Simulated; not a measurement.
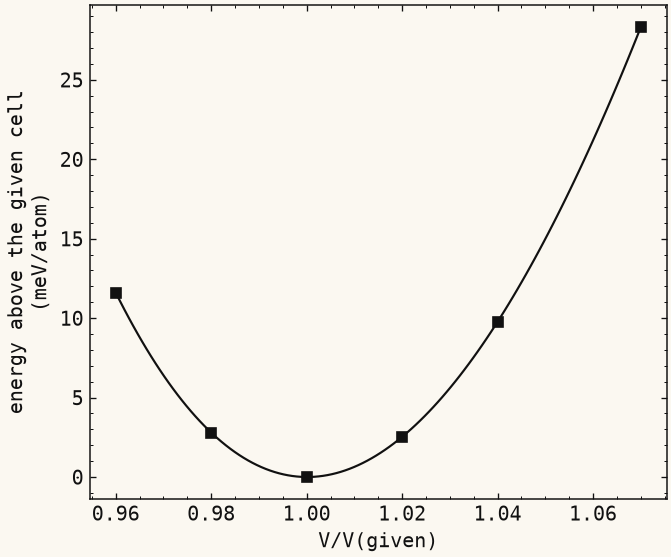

Plotted: energy above the given cell against V/V(given) for SbPd, space group F-43m (No. 216) (cell built by us, not taken from a database).

Structure:
```yaml
crystal:
  lattice:
    - [0.00000, 2.97784, 2.97784]
    - [2.97784, 0.00000, 2.97784]
    - [2.97784, 2.97784, 0.00000]
  atoms:
    - { symbol: Pd, position: [0.00000, 0.00000, 0.00000] }
    - { symbol: Sb, position: [0.25000, 0.25000, 0.25000] }
```

Method: plane-wave density functional theory, PAW datasets, Gaussian smearing 0.05 eV: equation of state, the given cell scaled in volume with shape and atoms relaxed at each volume (as far as symmetry leaves them free); third-order Birch-Murnaghan fit. Level: r2SCAN, no spin polarisation.

PAW set soft_2; wave cutoff 500 eV; k mesh 10×10×10.

V(given) is 26.41 Å³/atom.

From this curve and the settings, what does the calculation give for the pressure at the same points?

The pressure falls from 3.653 GPa at V/V(given) 0.96 to −4.571 GPa at 1.07, and changes sign near 1.00.

```csv
V/V(given),pressure (GPa)
0.96,3.653
0.98,1.723
1.00,0.010
1.02,-1.510
1.04,-2.853
1.07,-4.571
```

Cost: 6 of the runs behind this (r2SCAN single point; inputs of 2 atoms) needed 4.8 to 33 s of wall time each (median 5.5 s), on 2 threads of Arm Neoverse V2. Launch command: `dft run input.yaml --threads 2 --pin off --max-ram 2662MiB --backend cpu --events-out ev --progress --plain --runs-dir out`. The hosts were shared, so the times are rough. The program was a development build.
